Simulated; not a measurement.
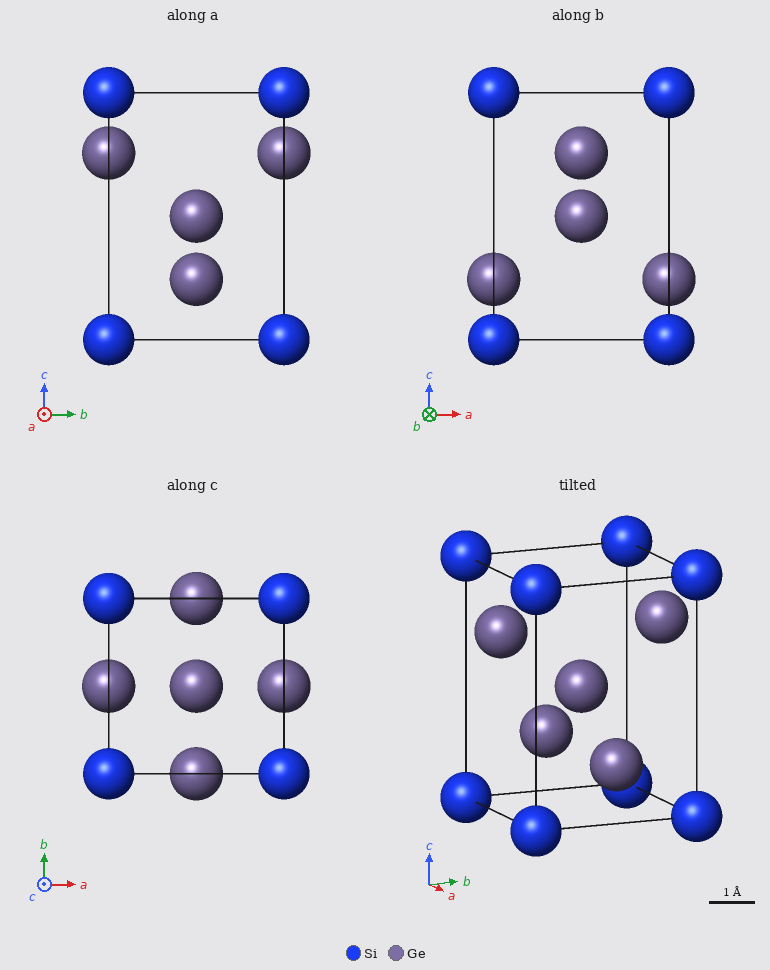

The crystal in a spheres-only representation, seen along the a axis, along the b axis, along the c axis and slightly off an axis. Lines trace the edges of the conventional unit cell.

Lattice parameters: a = 3.9699 Å, b = 3.9699 Å, c = 5.5940 Å, α = 90.000°, β = 90.000°, γ = 90.000°.

Convert the drawing into a CIF with its space group and independent sites, with free fractional coordinates to two decimals.

Answer.
```cif
data_structure
_symmetry_space_group_name_H-M 'P -4 m 2'
_symmetry_Int_Tables_number 115
_cell_length_a 3.9699
_cell_length_b 3.9699
_cell_length_c 5.5940
_cell_angle_alpha 90.000
_cell_angle_beta 90.000
_cell_angle_gamma 90.000
_cell_volume 88.16
loop_
_atom_site_label
_atom_site_type_symbol
_atom_site_symmetry_multiplicity
_atom_site_Wyckoff_symbol
_atom_site_fract_x
_atom_site_fract_y
_atom_site_fract_z
_atom_site_occupancy
Si1 Si 1 a 0.00 0.00 0.00 1
Ge1 Ge 2 g 0.00 0.50 0.24 1
Ge2 Ge 1 c 0.50 0.50 0.50 1
```

Starting structure: a structure type filled with these elements by a generator (whether the compound takes this form wasn't checked). Earlier steps of the study may have refined or changed the cell and positions. It was the input of a calculation with the program.
